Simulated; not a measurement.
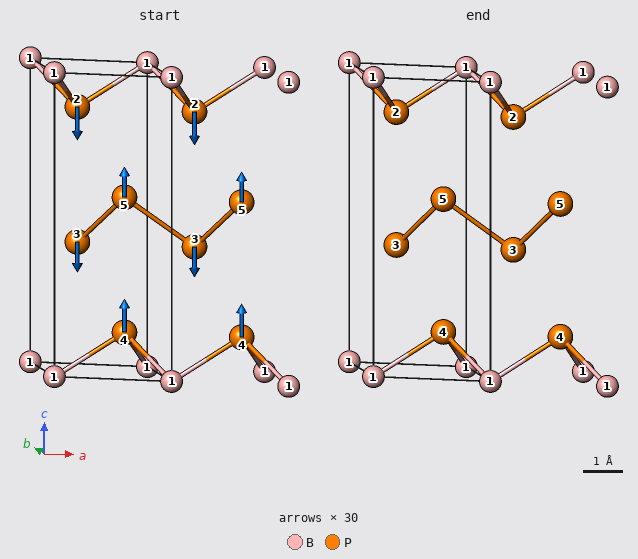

The structure of crystalline BP₄ (a generated structure, set up in P-3m1) before (left) and after (right) a relaxation, at one scale. The blue arrows give the displacements (the part carried along by the change of the cell is left out), magnified 30 times.

Style: ball-and-stick. Shown: the cell of the calculation, repeated 2 × 1 × 1 with one cell outlined, slightly off an axis.

The calculation used DFT PBE, scalar-relativistic, plane waves, PAW.

Input file:
```yaml
crystal:
  lattice:
    - [3.1930202828, 0.0, 0.0]
    - [-1.5965101414, 2.7652366797, 0.0]
    - [0.0, 0.0, 7.9082494997]
  atoms:
    - { symbol: B, position: [0.0, 0.0, 0.0] }
    - { symbol: P, position: [0.3333333333, 0.6666666667, 0.8601254382] }
    - { symbol: P, position: [0.3333333333, 0.6666666667, 0.4158571638] }
    - { symbol: P, position: [0.6666666667, 0.3333333333, 0.1398745618] }
    - { symbol: P, position: [0.6666666667, 0.3333333333, 0.5841428362] }
basis:
  ecutwfc: 420
kpoints:
  mp_grid: { grid: [12, 12, 6] }
hamiltonian:
  xc: pbe
scf:
  occupations: { method: gaussian, width: 0.1 }
output:
  forces: true
  stress: true
  eigenvalues: true
relax:
  adjacent_minimum: "off"
  f_tol: 0.01
  max_steps: 80
  cell: { stress_tol: 0.05 }
```

Command:
```bash
dft run input.yaml --threads 1 --pin off --max-ram 2560MiB --backend cpu --events-out ev --progress --plain --runs-dir out
```

What changed between the two?

Answer. Over 5 accepted moves (8 points after the start) the energy falls by 1.5 meV per atom. The largest force component goes from 0.19 to 0.00044 eV/Å. Pressure: 0.13 GPa at the start and 0.00 GPa at the end. The line search rejected the trial step at point 4 of the run, counted from 0. The SCF was repeated twice at an unchanged geometry on a basis and grid sized afresh for the cell, which shifted the energy by 0.1 meV per atom at most. The largest moves relative to the cell, 0.029 Å, are those of P2 and P4. P2 goes along −c. B stays in place. Cell: a = b 3.193 → 3.190 Å (−0.1 %), c 7.908 → 7.783 Å (−1.6 %). Volume −1.8 %. Some distances before and after: P3–P5 2.274 → 2.291 Å, B1–P2 2.150 → 2.154 Å. The space group stays P-3m1 (No. 164). Cost: 63 s on 1 thread of Arm Neoverse V2 (shared host), peak memory 0.39 GiB.
